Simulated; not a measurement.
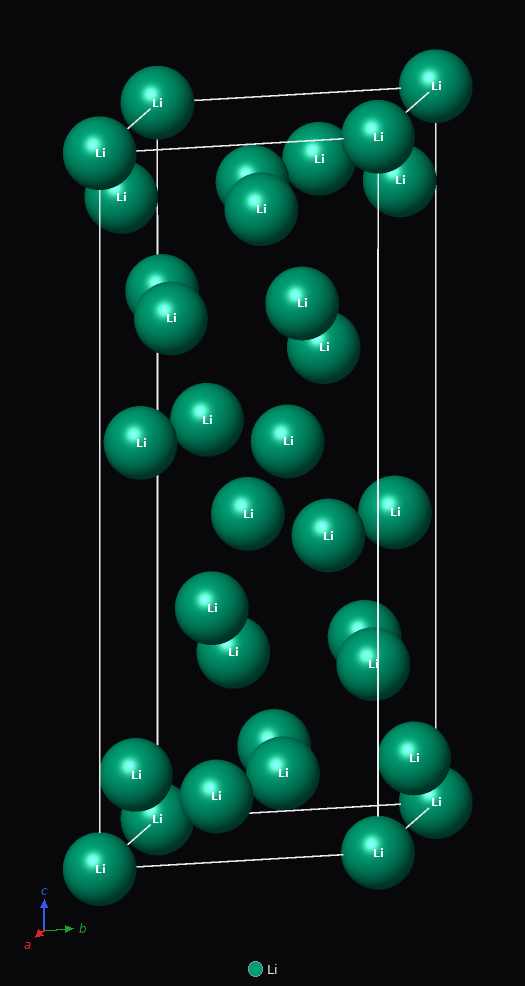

Spheres-only drawing of the structure, looking slightly off an axis. The edges of the conventional unit cell are marked.

Li, space group R-3 (No. 148), a = 5.845 Å, b = 5.845 Å, c = 14.469 Å, α = 90.00°, β = 90.00°, γ = 120.00°. Origin of the cell: a structure type filled with this element by a generator (whether the element takes this form wasn't checked). Earlier steps of the study may have refined or changed the cell and positions. It was run through an electronic-structure code as a DFT input.

This one geometry was computed with an electronic-structure code (DFT, plane waves, PAW) at three levels of theory: LDA, PBE and r2SCAN.

Q: How does the band gap change with the level of theory?

A: All levels give a metal.

Q: Collect the results in a table.

A:
| level | cutoff (eV) | k-mesh of the run's cell | gap (eV) | pressure (GPa) |
| --- | --- | --- | --- | --- |
| LDA | 420 | 12×12×12 | metal | -0.8 |
| PBE | 420 | 12×12×12 | metal | 0.0 |
| r2SCAN | 500 | 12×12×12 | metal | 0.5 |

Gaps are taken on the k-mesh, the band path or extra points of each run.

Wall times with 7 atoms in the input: PBE single point, 3.2 min; r2SCAN single point, 3.3 min; LDA single point, 3.9 min. They ran on one thread of Intel Xeon 6975P-C (Granite Rapids). The times give a sense of scale, and aren't a controlled comparison. The hosts were shared, so the times are rough. The program was a development build.
